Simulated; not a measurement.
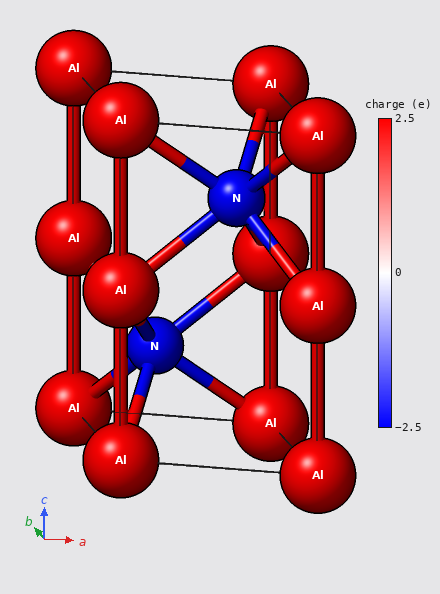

Ball-and-stick drawing of the structure, looking slightly off an axis. Atoms at the boundary of the simulation cell (the box) are drawn once for each face, edge or corner they touch. The atoms of this AlN cell are coloured by their Bader charge.

Theory: DFT PBE, scalar-relativistic, plane waves, PAW. Numerical settings: plane waves up to 420 eV, a 12×12×6 sampling of the Brillouin zone, Gaussian smearing of 0.02 eV, no spin polarisation.

Q: Who donates electrons here and who accepts them?

A: Most positive: Al; most negative: N. Charges: about Al +2.5 e; N -2.5 e.

Origin of the cell: a structure type filled with these elements by a generator (whether the compound takes this form wasn't checked). Earlier steps of the study may have refined or changed the cell and positions. The program was used for an electronic-structure calculation on it.

Timing: the PBE single point behind this (4 atoms in its input) took 32 s of wall time on one thread of Arm Neoverse V2, with a peak memory of 0.32 GiB. The host was shared with other jobs. The program was a development build.
